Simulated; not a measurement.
# Elastic-constant calculation, with input and output: GaAs (part 2 of 2)

The same run, continued: GaAs (2 atoms in the cell); DFT PBE0, scalar-relativistic, plane waves, PAW, no spin polarisation; cutoff 420 eV, 10×10×10 k-mesh, Fermi–Dirac smearing of 0.15 eV. It belongs to a series of runs on one base structure; here: elastic constants, atoms relaxed.

Geometry of the input (Å; fractional positions):
```
0.0000  2.6598  2.6598
2.6598  0.0000  2.6598
2.6598  2.6598  0.0000
Ga 0.0000  0.0000  0.0000
As 0.5000  0.5000  0.5000
```

## What the program printed, continued
```
k-points: 171 of 1000
preconditioner: auto → Kerker (q_TF=auto, 2.597 Å⁻¹)  [metal: Δε(μ)=0.021 eV  Ē_g=16.365 eV  σ=0.150 eV  W_gap=0.03  n_scr=14 (ndim 8)  ℏωp=25.7 eV  f_vac=0.000  D(μ)=0.96/eV (n_scr^D=8)]
SCF 21 converged in 13 iterations: F = -8639.234259 eV  dr2 = 6.86e-15
Frozen-core exchange: fock
eigensolver tolerance schedule calibrated: the retry pair's looser diagonalisation under-reported the residual by θ = 0.34 (0.11/decade); ethr = c·dr2/N_el runs at the constant in force after the calibration composes with the one it found (an armed cap, an earlier calibration), c = 8.9e-2
preconditioner: auto → Kerker (q_TF=auto, 2.597 Å⁻¹)  [metal: Δε(μ)=0.016 eV  Ē_g=19.979 eV  σ=0.150 eV  W_gap=0.03  n_scr=14 (ndim 8)  ℏωp=25.7 eV  f_vac=0.000  D(μ)=0.50/eV (n_scr^D=0)]
SCF 22 stopped early in 6 iterations: F = -8640.685505 eV  dr2 = 4.66e-6
  Residual-converged pass: ⟨swp⟩=3.0  Hψ=7848  notcnv=0  max |occ|·‖R‖ = 6.6e-6 eV (tolerance 6.7e-6 eV)  dr2=4.66e-6  dr2_onsite=4.35e-8  max |Δocc| = 4.1e-9
hybrid outer 1: dexx = +1.864e-2 eV, tail = 7.42e-5 eV
Frozen-core exchange: fock
preconditioner: auto → Kerker (q_TF=auto, 2.597 Å⁻¹)  [metal: Δε(μ)=0.027 eV  Ē_g=19.866 eV  σ=0.150 eV  W_gap=0.05  n_scr=14 (ndim 8)  ℏωp=25.7 eV  f_vac=0.000  D(μ)=0.44/eV (n_scr^D=0)]
SCF 23 stopped early in 7 iterations: F = -8640.685526 eV  dr2 = 2.94e-11
  Residual-converged pass: ⟨swp⟩=2.5  Hψ=5293  notcnv=0  max |occ|·‖R‖ = 4.8e-7 eV (tolerance 4.8e-7 eV)  dr2=2.91e-11  dr2_onsite=4.92e-11  max |Δocc| = 8.9e-13
hybrid outer 2: dexx = +1.470e-6 eV, tail = 3.14e-8 eV, Δε = 1.18e-2 eV (about 3.80e-4 eV left of the loop's levels), ΔF = 1.26e-29 eV/Å (tail inf)
Frozen-core exchange: fock
preconditioner: auto → Kerker (q_TF=auto, 2.597 Å⁻¹)  [metal: Δε(μ)=0.031 eV  Ē_g=19.866 eV  σ=0.150 eV  W_gap=0.05  n_scr=14 (ndim 8)  ℏωp=25.7 eV  f_vac=0.000  D(μ)=0.44/eV (n_scr^D=0)]
SCF 24 converged in 8 iterations: F = -8640.685526 eV  dr2 = 1.36e-14
  Residual-converged pass: ⟨swp⟩=3.6  Hψ=8185  notcnv=0  max |occ|·‖R‖ = 1.0e-8 eV (tolerance 1.0e-8 eV)  dr2=1.23e-14  dr2_onsite=6.76e-15  max |Δocc| = 2.9e-13
hybrid outer 3: dexx = +7.683e-10 eV, tail = 1.21e-11 eV, Δε = 7.05e-5 eV (about 2.35e-6 eV left of the loop's levels), ΔF = 6.31e-30 eV/Å (tail inf)
preconditioner: auto → Kerker (q_TF=auto, 2.597 Å⁻¹)  [metal: Δε(μ)=0.020 eV  Ē_g=16.365 eV  σ=0.150 eV  W_gap=0.03  n_scr=14 (ndim 8)  ℏωp=25.7 eV  f_vac=0.000  D(μ)=0.96/eV (n_scr^D=8)]
SCF 25 converged in 14 iterations: F = -8639.234419 eV  dr2 = 5.62e-15
Frozen-core exchange: fock
eigensolver tolerance schedule calibrated: the retry pair's looser diagonalisation under-reported the residual by θ = 0.34 (0.11/decade); ethr = c·dr2/N_el runs at the constant in force after the calibration composes with the one it found (an armed cap, an earlier calibration), c = 8.9e-2
preconditioner: auto → Kerker (q_TF=auto, 2.597 Å⁻¹)  [metal: Δε(μ)=0.018 eV  Ē_g=19.980 eV  σ=0.150 eV  W_gap=0.03  n_scr=14 (ndim 8)  ℏωp=25.7 eV  f_vac=0.000  D(μ)=0.51/eV (n_scr^D=0)]
SCF 26 stopped early in 6 iterations: F = -8640.685479 eV  dr2 = 4.59e-6
  Residual-converged pass: ⟨swp⟩=3.0  Hψ=7841  notcnv=0  max |occ|·‖R‖ = 6.6e-6 eV (tolerance 6.7e-6 eV)  dr2=4.59e-6  dr2_onsite=4.06e-8  max |Δocc| = 3.2e-9
hybrid outer 1: dexx = +1.845e-2 eV, tail = 7.39e-5 eV
Frozen-core exchange: fock
preconditioner: auto → Kerker (q_TF=auto, 2.597 Å⁻¹)  [metal: Δε(μ)=0.036 eV  Ē_g=19.867 eV  σ=0.150 eV  W_gap=0.06  n_scr=14 (ndim 8)  ℏωp=25.7 eV  f_vac=0.000  D(μ)=0.45/eV (n_scr^D=0)]
SCF 27 stopped early in 7 iterations: F = -8640.685501 eV  dr2 = 2.86e-11
  Residual-converged pass: ⟨swp⟩=2.3  Hψ=4487  notcnv=0  max |occ|·‖R‖ = 5.4e-7 eV (tolerance 5.4e-7 eV)  dr2=2.83e-11  dr2_onsite=5.53e-11  max |Δocc| = 2.1e-12
hybrid outer 2: dexx = +1.857e-6 eV, tail = 3.20e-8 eV, Δε = 1.28e-2 eV (about 4.18e-4 eV left of the loop's levels), ΔF = 6.31e-30 eV/Å (tail inf)
Frozen-core exchange: fock
preconditioner: auto → Kerker (q_TF=auto, 2.597 Å⁻¹)  [metal: Δε(μ)=0.036 eV  Ē_g=19.866 eV  σ=0.150 eV  W_gap=0.06  n_scr=14 (ndim 8)  ℏωp=25.7 eV  f_vac=0.000  D(μ)=0.45/eV (n_scr^D=0)]
SCF 28 converged in 8 iterations: F = -8640.685501 eV  dr2 = 1.97e-14
  Residual-converged pass: ⟨swp⟩=3.5  Hψ=8216  notcnv=0  max |occ|·‖R‖ = 1.0e-8 eV (tolerance 1.0e-8 eV)  dr2=2.32e-14  dr2_onsite=5.95e-14  max |Δocc| = 1.9e-13
hybrid outer 3: dexx = +7.224e-10 eV, tail = 1.23e-11 eV, Δε = 7.38e-5 eV (about 2.50e-6 eV left of the loop's levels), ΔF = 3.79e-29 eV/Å (tail inf)
SCF 29 converged in 14 iterations: F = -8639.234419 eV  dr2 = 9.00e-15
Frozen-core exchange: fock
eigensolver tolerance schedule calibrated: the retry pair's looser diagonalisation under-reported the residual by θ = 0.34 (0.11/decade); ethr = c·dr2/N_el runs at the constant in force after the calibration composes with the one it found (an armed cap, an earlier calibration), c = 8.9e-2
SCF 30 stopped early in 6 iterations: F = -8640.685479 eV  dr2 = 4.60e-6
  Residual-converged pass: ⟨swp⟩=3.0  Hψ=7847  notcnv=0  max |occ|·‖R‖ = 6.6e-6 eV (tolerance 6.7e-6 eV)  dr2=4.60e-6  dr2_onsite=4.06e-8  max |Δocc| = 3.2e-9
hybrid outer 1: dexx = +1.844e-2 eV, tail = 7.39e-5 eV
Frozen-core exchange: fock
SCF 31 stopped early in 6 iterations: F = -8640.685501 eV  dr2 = 1.06e-10
  Residual-converged pass: ⟨swp⟩=2.0  Hψ=5121  notcnv=0  max |occ|·‖R‖ = 5.4e-7 eV (tolerance 5.4e-7 eV)  dr2=1.06e-10  dr2_onsite=6.50e-10  max |Δocc| = 1.8e-12
hybrid outer 2: dexx = +1.853e-6 eV, tail = 3.34e-8 eV, Δε = 1.27e-2 eV (about 4.25e-4 eV left of the loop's levels), ΔF = 1.26e-29 eV/Å (tail inf)
Frozen-core exchange: fock
SCF 32 converged in 8 iterations: F = -8640.685501 eV  dr2 = 2.30e-14
  Residual-converged pass: ⟨swp⟩=3.9  Hψ=8754  notcnv=0  max |occ|·‖R‖ = 1.0e-8 eV (tolerance 1.0e-8 eV)  dr2=5.47e-14  dr2_onsite=5.21e-14  max |Δocc| = 3.5e-13
hybrid outer 3: dexx = +6.255e-10 eV, tail = 1.04e-11 eV, Δε = 1.05e-4 eV (about 3.50e-6 eV left of the loop's levels), ΔF = 6.31e-30 eV/Å (tail inf)
SCF 33 converged in 13 iterations: F = -8639.234259 eV  dr2 = 7.31e-15
Frozen-core exchange: fock
eigensolver tolerance schedule calibrated: the retry pair's looser diagonalisation under-reported the residual by θ = 0.34 (0.11/decade); ethr = c·dr2/N_el runs at the constant in force after the calibration composes with the one it found (an armed cap, an earlier calibration), c = 8.9e-2
SCF 34 stopped early in 6 iterations: F = -8640.685505 eV  dr2 = 4.66e-6
  Residual-converged pass: ⟨swp⟩=3.0  Hψ=7838  notcnv=0  max |occ|·‖R‖ = 6.6e-6 eV (tolerance 6.7e-6 eV)  dr2=4.66e-6  dr2_onsite=4.36e-8  max |Δocc| = 4.1e-9
hybrid outer 1: dexx = +1.864e-2 eV, tail = 7.42e-5 eV
Frozen-core exchange: fock
SCF 35 stopped early in 7 iterations: F = -8640.685526 eV  dr2 = 2.93e-11
  Residual-converged pass: ⟨swp⟩=2.3  Hψ=4471  notcnv=0  max |occ|·‖R‖ = 4.7e-7 eV (tolerance 4.8e-7 eV)  dr2=2.90e-11  dr2_onsite=6.04e-11  max |Δocc| = 9.3e-13
hybrid outer 2: dexx = +1.467e-6 eV, tail = 3.14e-8 eV, Δε = 1.18e-2 eV (about 3.80e-4 eV left of the loop's levels), ΔF = 6.58e-30 eV/Å (tail inf)
Frozen-core exchange: fock
SCF iter   1: F=—  HF=-8640.685526 eV  |F-HF|=—  |Δ(HF+E_count)|=         —  Δρ=3.10e-6  dr2=1.78e-9  ethr=5.60e-10  ⟨swp⟩=6.8  Hψ=8565  notcnv=0
SCF iter   2: F=—  HF=-8640.685526 eV  |F-HF|=—  |Δ(HF+E_count)|=  2.44e-10  Δρ=2.06e-6  dr2=9.18e-10  ethr=5.81e-12  ⟨swp⟩=4.0  Hψ=8945  notcnv=0
SCF iter   3: F=—  HF=-8640.685526 eV  |F-HF|=—  |Δ(HF+E_count)|=  6.55e-11  Δρ=1.10e-6  dr2=3.26e-10  ethr=3.24e-12  ⟨swp⟩=2.0  Hψ=5709  notcnv=0  defer=2
SCF iter   4: F=—  HF=-8640.685526 eV  |F-HF|=—  |Δ(HF+E_count)|=  9.46e-11  Δρ=1.44e-7  dr2=5.77e-12  ethr=1.16e-12  ⟨swp⟩=3.0  Hψ=6279  notcnv=0  defer=1
SCF iter   5: F=—  HF=-8640.685526 eV  |F-HF|=—  |Δ(HF+E_count)|=  3.64e-12  Δρ=1.11e-7  dr2=2.63e-12  ethr=1.00e-12  ⟨swp⟩=2.0  Hψ=5713  notcnv=0
SCF iter   6: F=—  HF=-8640.685526 eV  |F-HF|=—  |Δ(HF+E_count)|=  1.82e-12  Δρ=2.54e-8  dr2=3.06e-13  ethr=1.00e-12  ⟨swp⟩=2.0  Hψ=5709  notcnv=0
SCF iter   7: F=—  HF=-8640.685526 eV  |F-HF|=—  |Δ(HF+E_count)|=  1.82e-12  Δρ=1.92e-8  dr2=1.43e-13  ethr=1.00e-12  ⟨swp⟩=2.0  Hψ=5713  notcnv=0
SCF iter   8: F=-8640.685526 eV  HF=-8640.685526 eV  |F-HF|=1.82e-12  |Δ(HF+E_count)|=  1.82e-12  Δρ=7.10e-9  dr2=2.54e-14  ethr=1.00e-12  ⟨swp⟩=2.0  Hψ=5708  notcnv=0
SCF 36 converged in 8 iterations: F = -8640.685526 eV  dr2 = 2.54e-14
  Residual-converged pass: ⟨swp⟩=3.6  Hψ=8159  notcnv=0  max |occ|·‖R‖ = 1.0e-8 eV (tolerance 1.0e-8 eV)  dr2=3.26e-14  dr2_onsite=8.74e-15  max |Δocc| = 2.9e-13
```

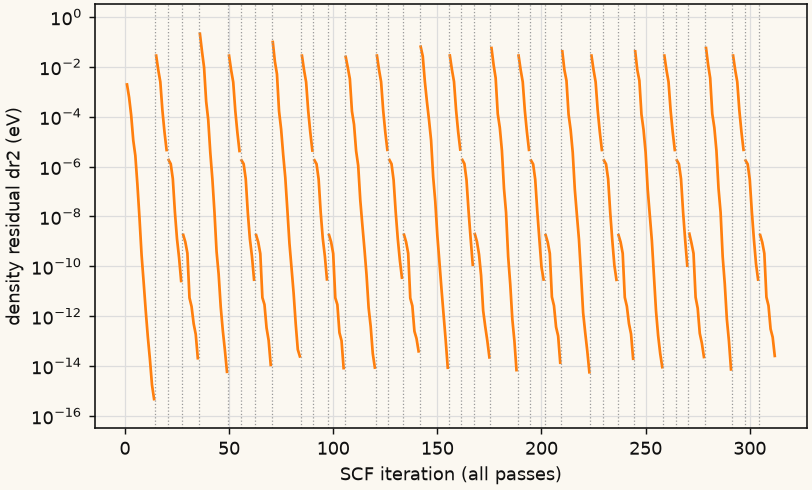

**Figure 1.** Convergence of the self-consistent field: density residual dr2 against the SCF iteration. The run starts with a semilocal functional; after that each stretch between dotted lines is one SCF of the hybrid functional between two exact rebuilds of the exchange operator by the outer loop. Early passes are stopped at a loose threshold. The 36 passes take 6 to 15 iterations each, 312 in all.

```
hybrid outer 3: dexx = +7.581e-10 eV, tail = 1.20e-11 eV, Δε = 7.26e-5 eV (about 2.42e-6 eV left of the loop's levels), ΔF = 5.05e-29 eV/Å (tail inf)
hybrid SCF converged: 3 outer / 21 inner (+14 warm-up), last move |dexx| = 7.04e-10 eV, tail = 1.23e-11 eV
Stability not checked: this state was not tested for a lower state beside it, because the functional holds exact exchange (a hybrid, or Hartree-Fock), whose exchange loop this test does not read (fock_operator; see scf.lower_state_search)
Free energy (F): -8640.685479 eV
Frozen-core exchange: fock
Harris-Foulkes:  -8640.685479 eV  (|F-HF|=0.00e0)
Internal energy: -8640.650369 eV  (E = F + TS)
E sigma→0 (E₀):  -8640.667924 eV
Entropy (-TS):   -0.035109 eV (-17.555 meV/atom)
Fermi energy:    10.529329 eV
--- Per-component energies (eV) ---
  E_band       = -330.256198
  E_kinetic    = 216.911124
  E_local      = -3342.514569  (includes V_loc(G=0)·N_el)
  E_nonlocal   = -244.710472
  E_hartree    = 1724.593758
  E_xc         = -114.044653
  E_vxc        = -105.758004  (∫ρ·V_xc dr)
  E_exx        = -120.469146  (= α·E_x^exact, valence–valence)
  E_paw        = -3739.553973  (= ΣΔE_a)
  E_vpaw       = -62.433358  (= ΣTr[D̂ρ^β])
  E_aug_tail   = -0.000155  (compensation charges beyond the density's cutoff)
  E_ewald      = -3020.135184
  E_core_change = -0.727099  (= ΣΔE_core)
  E_smearing   = -0.035109  (= −TS)
  E_closure    = 0.000000  (closes the sum)
  Σ components = -8640.685479   (vs F -8640.685479, Δ=0.00e0)
--- Forces (eV/Å), atoms counted from 1 ---
  atom   1  Ga    -0.00000000     0.00000000    -0.00000000
  atom   2  As    -0.00000000    -0.00000000     0.00000000
  max |Σ_I F_I| component: 4.25e-29 eV/Å
--- Stress (GPa, compression-positive) ---
        0.124937      -0.000000       0.000000
       -0.000000       0.124937      -0.000000
        0.000000       0.000000       0.124937
  P = ⅓ Tr σ = 0.1249 GPa (1.249 kbar)
--- Band table (eV; the first three rows and the last of 47) ---
  k-point 0: bands = ["-28.8390", "-28.8390", "-28.8287", "-28.8287", "-28.8287", "-7.6211", "-7.6211", "-7.5921", "-7.5921", "-7.5921", "-4.7869", "10.4491", "10.4491", "10.4491", "11.5603", "18.8751", "18.8751", "18.8751", "19.7399"]
  k-point 1: bands = ["-28.8390", "-28.8390", "-28.8286", "-28.8285", "-28.8285", "-7.6238", "-7.6238", "-7.5924", "-7.5898", "-7.5898", "-4.6322", "8.4337", "10.4425", "10.4425", "13.0521", "18.3382", "18.5001", "18.5001", "19.3583"]
  k-point 2: bands = ["-28.8390", "-28.8390", "-28.8284", "-28.8280", "-28.8280", "-7.6317", "-7.6317", "-7.5936", "-7.5829", "-7.5829", "-4.1757", "6.0955", "10.4562", "10.4562", "14.0342", "16.9581", "16.9581", "17.6783", "19.6592"]
  k-point 46: bands = ["-28.8401", "-28.8380", "-28.8282", "-28.8267", "-28.8252", "-7.7343", "-7.6268", "-7.5934", "-7.5729", "-7.5481", "-0.8916", "3.8870", "4.5476", "5.5399", "12.8872", "16.7956", "17.9661", "20.7869", "23.4226"]
--- Elastic constants: 2 strain directions × 4 members + reference (group order 48) ---
  dense FFT box of the reference and of every strained cell: 27×27×27
  strains applied: 11, 23; error gains: componentwise 1.00 (the most a stress slope's error grows in a printed constant), spectral 1.73 (1 for all six strains in a standard setting)
  C = ∂σ_k/∂η_j (tension-positive GPa; Voigt order 11 22 33 23 13 12):
       175.948     40.586     40.586      0.000     -0.000      0.000
        40.586    175.948     40.586      0.000     -0.000      0.000
        40.586     40.586    175.948     -0.000     -0.000     -0.000
        -0.000     -0.000      0.000     -8.015     -0.000      0.000
        -0.000      0.000     -0.000      0.000     -8.015      0.000
        -0.000      0.000     -0.000      0.000      0.000     -8.015
  reference stress σ⁰ (GPa):     -0.125     -0.125     -0.125      0.000     -0.000      0.000
  C* (energy form; C + prestress term) asymmetry max|C*_kj − C*_jk| = 1.421e-14 GPa — a small one proves nothing (zero by symmetry where the batch's group is 432, −43m or m−3m); a large one is finite-difference/SCF noise where every solve meets its electron count
  moduli (Voigt/Reuss/Hill, GPa): K = 85.71/85.71/85.71   G = 22.26/-14.50/3.88   E = 11.47   ν = 0.478
  mechanically stable: NO (min eigenvalue of sym C = -8.02 GPa)
  strain η (Voigt 11):  stress-route row diagonal C_11 = 175.95 GPa, energy-path curvature d²(F+E_count+ΔE)/dδ²/Ω₀ = 176.04 GPa
    cells at ±δ against ±2δ: C11 176.15 and 176.74 GPa, apart by 0.34 % of the column's largest entry
         δ    σ_11 (GPa)             F (eV)   n_scf  n_hpsi   n_pw
    -1.000e-2      -2.0170       -8640.6830229      35  177599    742   relax 0 steps, max|allowed force component| 4.40e-29 eV/Å
    -5.000e-3      -1.0379       -8640.6848038      35  177846    748   relax 0 steps, max|allowed force component| 4.42e-29 eV/Å
     5.000e-3       0.7236       -8640.6851183      36  183288    754   relax 0 steps, max|allowed force component| 1.70e-29 eV/Å
     1.000e-2       1.5178       -8640.6838039      34  174174    754   relax 0 steps, max|allowed force component| 6.71e-30 eV/Å
  strain η (Voigt 23):  stress-route row diagonal C_44 = -8.02 GPa, energy-path curvature d²(F+E_count+ΔE)/dδ²/Ω₀ = -8.00 GPa
    cells at ±δ against ±2δ: C44 -6.03 and -0.09 GPa, apart by 74.14 % of the column's largest entry
         δ    σ_23 (GPa)             F (eV)   n_scf  n_hpsi   n_pw
    -1.000e-2       0.0009       -8640.6855263      34  291246    749   relax 0 steps, max|allowed force component| 5.89e-29 eV/Å
    -5.000e-3       0.0302       -8640.6855008      35  296943    754   relax 0 steps, max|allowed force component| 1.58e-29 eV/Å
     5.000e-3      -0.0302       -8640.6855008      34  289843    754   relax 0 steps, max|allowed force component| 4.05e-29 eV/Å
     1.000e-2      -0.0009       -8640.6855263      34  291309    749   relax 0 steps, max|allowed force component| 7.41e-29 eV/Å
```

## File elastic.tsv
```
# convention: tension-positive GPa; Voigt order 11 22 33 23 13 12; engineering shear strains; stresses and constants hold the Pulay correction, whose part of sigma0, of c and of each member's stress the lines and columns named pulay_correction_..._gpa give (of c_energy it is that of c and, on the columns of strains 1 to 3, that of sigma0; of a layer's constants it is that of c in the plane, times a tenth of its plane spacing in ang); where a line pulay_correction_withheld stands none holds it
# sigma0_gpa = -1.2493687411e-1 -1.2493687411e-1 -1.2493687411e-1 2.3161111831e-17 -4.6322223661e-17 5.8264671949e-17
# pulay_correction_sigma0_gpa = -8.1699712973e-2 -8.1699712973e-2 -8.1699712973e-2 -0.0000000000e0 3.9236449631e-38 -7.8472899262e-38
# published_state_doubts = filled_band_counts_differ_across_k_points
# c_energy_asymmetry_gpa = 1.4210854715e-14
# group_order = 48
# error_gain_componentwise = 1.0000000000e0	error_gain_spectral = 1.7320508076e0
# k_voigt_gpa = 8.5706402249e1	k_reuss_gpa = 8.5706402249e1	k_hill_gpa = 8.5706402249e1
# g_voigt_gpa = 2.2263514713e1	g_reuss_gpa = -1.4503353422e1	g_hill_gpa = 3.8800806454e0
# youngs_gpa = 1.1467195190e1	poisson = 4.7770062506e-1
# min_eigenvalue_gpa = -8.0150015007e0	stable = false
# k	c_k1_gpa	c_k2_gpa	c_k3_gpa	c_k4_gpa	c_k5_gpa	c_k6_gpa	c_energy_k1_gpa	c_energy_k2_gpa	c_energy_k3_gpa	c_energy_k4_gpa	c_energy_k5_gpa	c_energy_k6_gpa	pulay_correction_c_k1_gpa	pulay_correction_c_k2_gpa	pulay_correction_c_k3_gpa	pulay_correction_c_k4_gpa	pulay_correction_c_k5_gpa	pulay_correction_c_k6_gpa
1	1.7594812096e2	4.0585542893e1	4.0585542893e1	1.3552527156e-20	-9.2730153767e-69	6.7762635780e-21	1.7582318409e2	4.0460606019e1	4.0460606019e1	1.3552527156e-20	-9.2730153767e-69	6.7762635780e-21	2.4382794412e-2	1.1034072085e-1	1.1034072085e-1	4.2351647363e-22	4.2351647363e-22	1.8715244229e-37
2	4.0585542893e1	1.7594812096e2	4.0585542893e1	3.3881317890e-21	-3.3881317890e-21	1.6739803372e-36	4.0460606019e1	1.7582318409e2	4.0460606019e1	3.3881317890e-21	-3.3881317890e-21	1.6739803372e-36	1.1034072085e-1	2.4382794412e-2	1.1034072085e-1	-1.2705494209e-21	8.4703294725e-22	-4.2351647363e-22
3	4.0585542893e1	4.0585542893e1	1.7594812096e2	-3.3881317890e-21	-1.3552527156e-20	-1.0164395367e-20	4.0460606019e1	4.0460606019e1	1.7582318409e2	-3.3881317890e-21	-1.3552527156e-20	-1.0164395367e-20	1.1034072085e-1	1.1034072085e-1	2.4382794412e-2	-8.4703294725e-22	-2.5610979486e-85	1.8715244226e-37
4	-4.9303806576e-32	-9.8607613153e-32	6.0771633573e-63	-8.0150015007e0	-1.2621774484e-29	2.3665827157e-30	2.3161111831e-17	2.3161111831e-17	2.3161111831e-17	-8.0150015007e0	-1.2621774484e-29	2.3665827157e-30	-9.0734289772e-36	-7.7037197775e-34	1.9662167372e-65	8.3583399363e-3	2.4651903288e-32	-5.7190082603e-51
5	-9.8607613153e-32	1.6928050719e-62	-3.9086047749e-31	1.2621774484e-29	-8.0150015007e0	1.5283255500e-30	-4.6322223661e-17	-4.6322223661e-17	-4.6322223661e-17	1.2621774484e-29	-8.0150015007e0	1.5283255500e-30	7.7037197775e-34	-1.5945512719e-34	3.3810287179e-34	-2.4651903288e-32	8.3583399363e-3	5.1512246940e-35
6	-1.1031221541e-29	1.1376349861e-29	-2.9582283946e-31	3.1554436209e-30	1.0968173139e-47	-8.0150015007e0	5.8264671949e-17	5.8264671949e-17	5.8264671949e-17	3.1554436209e-30	1.0968173139e-47	-8.0150015007e0	2.9288084783e-32	-3.0058269827e-32	5.4738221263e-48	-5.7190082603e-51	-1.1438016521e-50	8.3583399363e-3
```

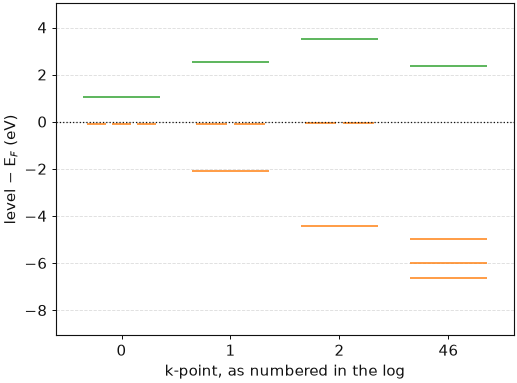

**Figure 2.** Kohn–Sham levels near the Fermi level (dotted) at the few k-points that the log prints; levels within 0.02 eV of each other stand side by side. The system is metallic on the full mesh.

## Summary

```csv
quantity,value
outcome,converged
space group (tolerance 0.01 Å),Fm-3m (225)
electrons treated,28
free energy,−8640.6855 eV
Fermi energy,10.529 eV
gap on the k-point mesh,none (metallic)
pressure,0.12 GPa
bulk modulus (Hill),85.7 GPa
shear modulus (Hill),3.9 GPa
largest force (length of the vector),under 0.001 eV/Å
elastic stability,unstable
wall time,5.5 min (CPU time 20 min)
peak memory,5.8 GiB
```

Results are sensitive to the k-point mesh.

Hardware used: 4 threads of AMD EPYC 9R45 (Zen 5). The host was shared with other jobs. The program was a development build.
